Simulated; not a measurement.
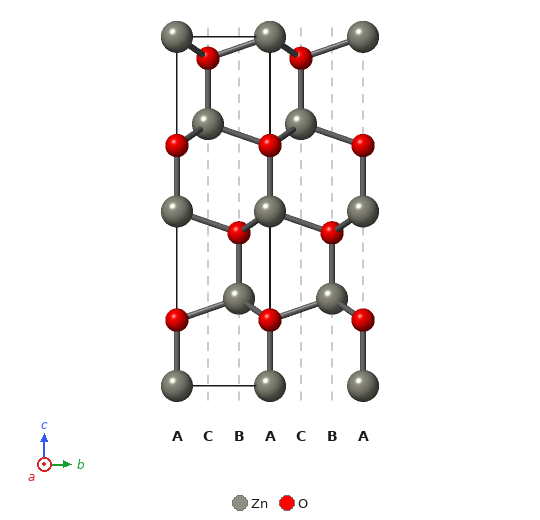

The picture looks along a close-packed row of the hexagonal mesh; c points upwards. The dashed lines mark the three columns A (0, 0), B (1/3, 2/3) and C (2/3, 1/3). The sequence starts with the first layer at or above the cell's origin.

System ZnO (space group P6_3mc, No. 186); source of the atomic positions: the end point of a relaxation with DFT, PBE, plane waves, PAW; the starting structure was generated, so it need not be a known form of this composition.

Read off the stacking sequence over one period.

Answer. Zn(A) – O(A) – Zn(B) – O(B) – Zn(A) – O(A) – Zn(C) – O(C) (eight layers in 10.63 Å).

How are the O layers alone stacked?

Answer. O layers alone: ABAC, a mixed type, (ch) in Jagodzinski's notation.

Which positions between or in the O layers do the other atoms fill?

Answer. Zn: four tetrahedral sites (per hexagonal cell).

What short polytype symbol fits?

Answer. Polytype symbol 4H, the symbol of a tetrahedral polytype (number of double layers in the repeat and lattice).

Heights of the layers:

```json
{"layer": "1", "atoms (column)": "Zn(A)", "height (Å)": "0.00", "to next (Å)": "2.00"}
{"layer": "2", "atoms (column)": "O(A)", "height (Å)": "2.00", "to next (Å)": "0.65"}
{"layer": "3", "atoms (column)": "Zn(B)", "height (Å)": "2.65", "to next (Å)": "2.00"}
{"layer": "4", "atoms (column)": "O(B)", "height (Å)": "4.65", "to next (Å)": "0.65"}
{"layer": "5", "atoms (column)": "Zn(A)", "height (Å)": "5.31", "to next (Å)": "2.01"}
{"layer": "6", "atoms (column)": "O(A)", "height (Å)": "7.31", "to next (Å)": "0.65"}
{"layer": "7", "atoms (column)": "Zn(C)", "height (Å)": "7.97", "to next (Å)": "2.00"}
{"layer": "8", "atoms (column)": "O(C)", "height (Å)": "9.97", "to next (Å)": "0.66"}
```

Time and hardware: the PBE relaxation behind this (8 atoms in its input) took 62 s on 4 threads of Intel Xeon Platinum 8488C (Sapphire Rapids), with a peak memory of 0.58 GiB. Command: `dft run input.yaml --threads 4 --pin off --max-ram 7372MiB --backend cpu --events-out ev --progress --plain --runs-dir out`. The host was shared, and the program was a development build.
